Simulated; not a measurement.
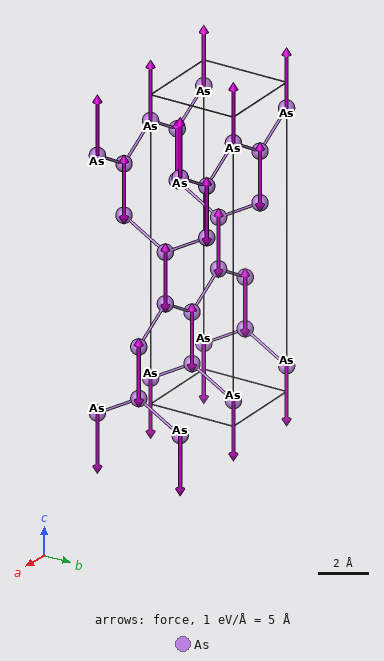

Starting geometry of crystalline As (a generated structure, set up in I4_1/amd) (coarse preliminary run) with the computed forces as purple arrows. The picture is a ball-and-stick view of the conventional cell (2 times the calculation's cell), repeated 2 × 1 × 1 with one cell outlined, seen from a free direction. Lengths and directions refer to the drawn axes.

All numbers below come from DFT PBE, scalar-relativistic, plane waves, PAW. Set-up: plane-wave cutoff 420 eV; k-point mesh 6 × 6 × 6; occupations gaussian; smearing width 0.1 eV; no spin polarisation; cell and atoms relaxed; force threshold 0.04 eV/Å; at most 70 steps.

Is this structure relaxed? If not, where do the atoms go?

Answer. It isn't relaxed: the largest force vector, on As atoms, is 0.54 eV/Å. Measured relative to the changing cell, the final displacements run against the starting forces (cosine between the two patterns −1.00). The energy falls by 2.197 eV per cell of the calculation in 19 accepted moves (23 points after the start). The largest force component goes from 0.54 to 0.0026 eV/Å. The pressure goes from 15.04 to 0.17 GPa. The line search rejected the trial step at point 16 of the run, counted from 0. The SCF was repeated 3 times at an unchanged geometry on a basis and grid sized afresh for the cell, which shifted the energy by 0.123 eV per cell of the calculation at most. The largest moves relative to the cell, 0.13 Å, are those of As atoms. Cell: a = b 3.957 → 3.375 Å (−14.7 %), c 13.709 → 23.440 Å (+71.0 %). Volume +24.3 %. Among the contacts that change: As–As 2.285 → 4.174 Å, As–As 2.285 → 2.385 Å. Near contacts open: As–As (2.28 → 4.17 Å). Among the angles between lasting bonds that change: As–As–As 120.0° → 90.1°. The space group stays I4_1/amd (No. 141). The run took 2.3 min on 1 thread of Arm Neoverse V2 (shared host), peak memory 0.42 GiB.
